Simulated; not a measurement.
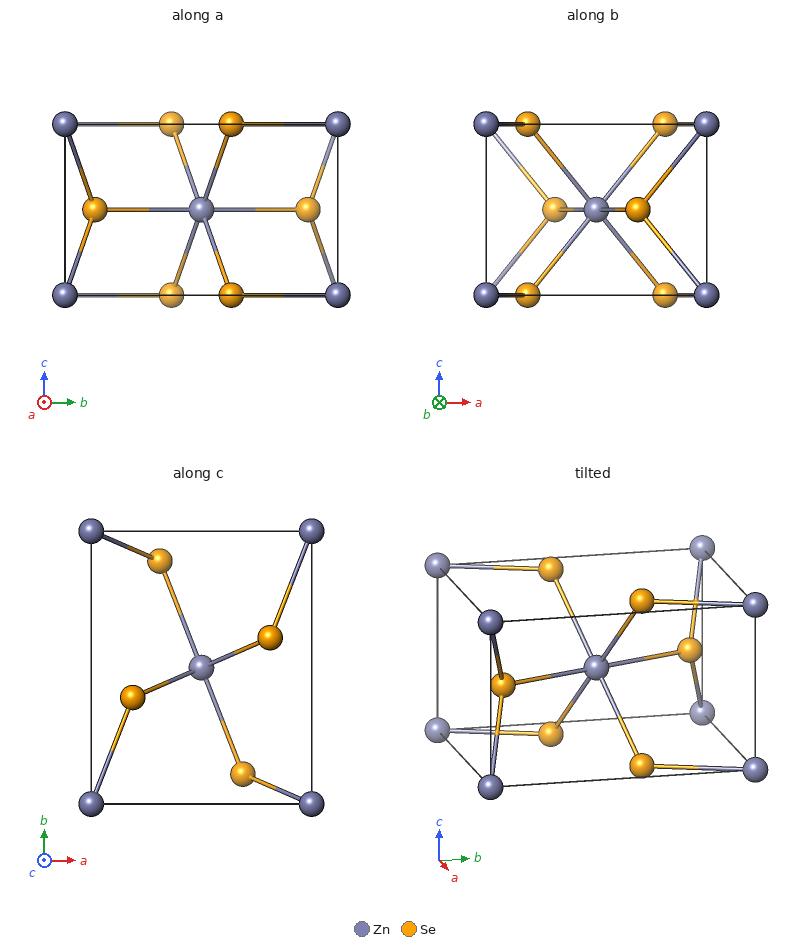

Ball-and-stick representation of a periodic structure, projected along the a axis, along the b axis, along the c axis and slightly off an axis. Lines trace the edges of the conventional unit cell.

Lattice parameters: a = 5.171 Å, b = 6.402 Å, c = 4.012 Å, α = 90.00°, β = 90.00°, γ = 90.00°.

Q: Turn the picture into a table of Wyckoff sites, with free fractional coordinates to two decimals.

A: Space group Pnnm (No. 58).
```json
{"atom": "Zn", "site": "2a", "x": "0.00", "y": "0.00", "z": "0.00"}
{"atom": "Se", "site": "4g", "x": "0.19", "y": "0.39", "z": "0.00"}
```

The model was built from a structure type filled with these elements by a generator (whether the compound takes this form wasn't checked). The final geometry of a relaxation with DFT PBE, scalar-relativistic, plane waves, PAW is shown.

The PBE cell relaxation behind this (6 atoms in its input) needed 5.7 min (wall time) on one thread of Intel Xeon at 2.7 GHz, with a peak memory of 0.84 GiB. The host was shared, so the time is rough. The program was a development build.
